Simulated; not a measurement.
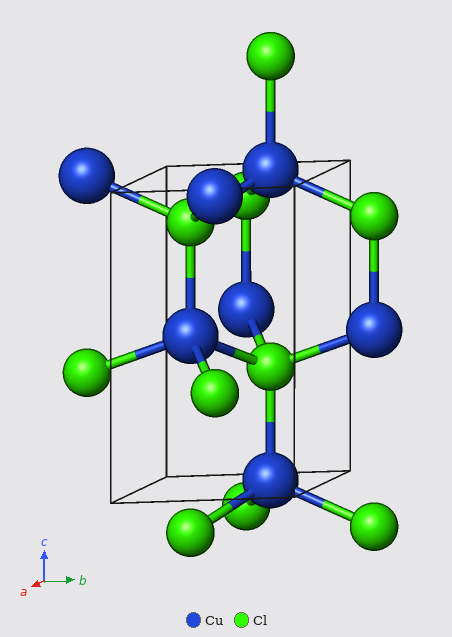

Ball-and-stick drawing of the structure, looking slightly off an axis. One unit cell is outlined, and atoms on its boundary appear in each equivalent place. Atoms just outside the outline that bond to atoms inside are added.

CuCl, a = 3.744 Å, b = 3.758 Å, c = 6.269 Å, α = 90.00°, β = 90.00°, γ = 119.88°. Strictly the space group is Cmc2_1 (No. 36, within 0.01 Å). It is a distorted form of a primitive hexagonal structure, space group P6_3mc (No. 186) within 0.25 Å: wurtzite. Provenance: a structure type filled with these elements by a generator (whether the compound takes this form wasn't checked). The cell was then strained or its atoms displaced on purpose. It went into a calculation with the program.

This one geometry was computed with an electronic-structure code (DFT, plane waves, PAW) at three levels of theory: HSE06, PBE and r2SCAN. It was relaxed with r2SCAN and then strained.

Which level gives the highest pressure at this volume, and what does that say about its equilibrium volume?

Highest: HSE06 (2.9 GPa), which points to the largest equilibrium volume. Lowest, with the smallest volume: r2SCAN (0.3 GPa). Levels within 0.5 GPa of each other can't be told apart.

How does the band gap change with the level of theory?

PBE: a gap of 0.65 eV, direct; r2SCAN: a gap of 1.02 eV, direct; HSE06: a gap of 2.46 eV, direct.

Collect the results in a table.

| level | cutoff (eV) | k-mesh of the run's cell | gap (eV) | pressure (GPa) |
| --- | --- | --- | --- | --- |
| HSE06 | 420 | 6×6×4 | 2.46 | 2.9 |
| PBE | 420 | 12×12×4 | 0.65 | 2.3 |
| r2SCAN | 500 | 12×12×4 | 1.02 | 0.3 |

Gaps are taken on the k-mesh, the band path or extra points of each run.

Wall times with 4 atoms in the input: PBE single point, 16 s; r2SCAN single point, 27 s; HSE06 single point, 3.8 min. They ran on 4 threads of Intel Xeon at 2.5 GHz (Skylake/Cascade Lake). Launch command: `dft run input.yaml --threads 4 --pin off --max-ram 4608MiB --backend cpu --events-out ev --progress --plain --runs-dir out`. This isn't a like-for-like benchmark. The hosts were shared, and the program was a development build.
